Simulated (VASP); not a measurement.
**SrHfO3: density, localisation and related maps**

Input file:

```
PREC = Accurate
ENCUT = 520
EDIFF = 1E-7
ISMEAR = 0
SIGMA = 0.02
LREAL = F
LASPH = T
NELM = 100
ALGO = Normal
ISIF = 2
LWAVE = F
LCHARG = T
GGA = PS
LELF = T
LVHAR = T
NBANDS = 27
```

Launched as:

```sh
cat potpaw_PBE.64/Sr_sv/POTCAR potpaw_PBE.64/Hf_pv/POTCAR potpaw_PBE.64/O/POTCAR > POTCAR
mpirun -np 1 vasp_std > vasp.out
```

Below, planes, directions and counts refer to the conventional cell (a = 4.14 Å, b = 4.14 Å, c = 4.06 Å, α = 90.00°, β = 90.00°, γ = 90.00°).

Space group P4/mmm; a generated structure, not necessarily the stable one; computed pressure about −2 GPa in this cell.

Level of theory: Kohn-Sham DFT of a periodic cell, PBEsol, VASP PAW PBE potentials, recommended (VASP 6.6.1).

In a PAW calculation such maps are meaningful between the atoms, not at the nuclei.

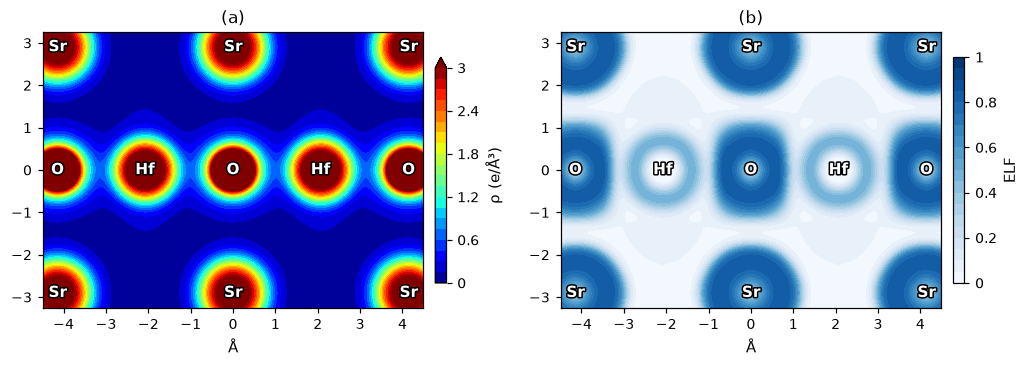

Figure 1. (a) valence charge density (pseudo); (b) ELF on the (101̄) plane of the conventional cell.

Q: Describe what can be read from this map.

A:
- The section cuts through Sr, Hf and O sites.
- Sr–O (2.90 Å): ρ is about 0.11 e/Å³ halfway; the ELF is about 0.05 at the midpoint: a largely ionic contact.
- Hf–O (2.07 Å): ρ at the midpoint is about 0.65 e/Å³; the ELF peaks at about 0.85 in the valence shell of O, 0.6 Å from its nucleus, and drops to about 0.20 between the two atoms: no localised pair shows between them.
- Between the atoms the lowest density in this plane is 0.03 e/Å³.
- The features right at Sr lie inside the PAW spheres, where the map follows smoothed inner orbitals and isn't to be read closely.

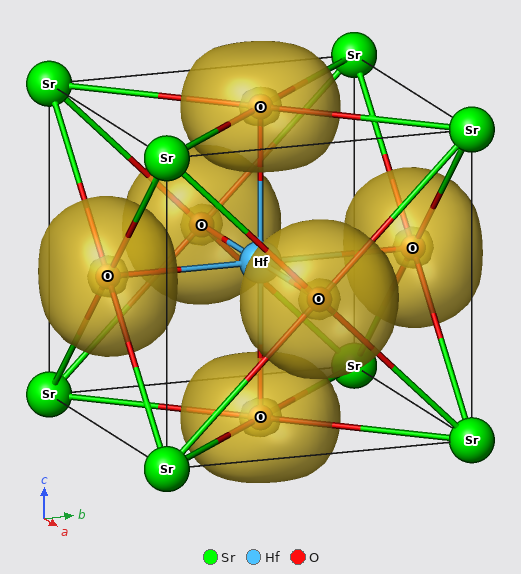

Figure 2. Isosurface of the electron localisation function at 0.6 (yellow), seen at an oblique angle. Core shells and regions of very low density are left out. Sticks mark near contacts.

Q: Where are the electrons localised?

A: The ELF exceeds this value in three regions wrapped around O (the valence shell of each), counted in one cell of 5 atoms. Any copies at cell faces, edges or corners count once. Profiles from the grid: Hf–O (2.03 Å): the ELF peaks at about 0.85 in the valence shell of O, 0.6 Å from its nucleus, and drops to about 0.25 between the two atoms: no shared electron pair shows on this line.

Q: Metal or insulator at this level of theory?

A: It is gapped, with a Kohn–Sham gap of 3.6 eV on the k-point mesh (the band edges may lie off the mesh, which would make the gap smaller).

The PBEsol single point behind this (5 atoms in its input) took 38 s on one MPI rank of AMD EPYC 9R45 (Zen 5). The host was shared with other jobs, which can slow a run.
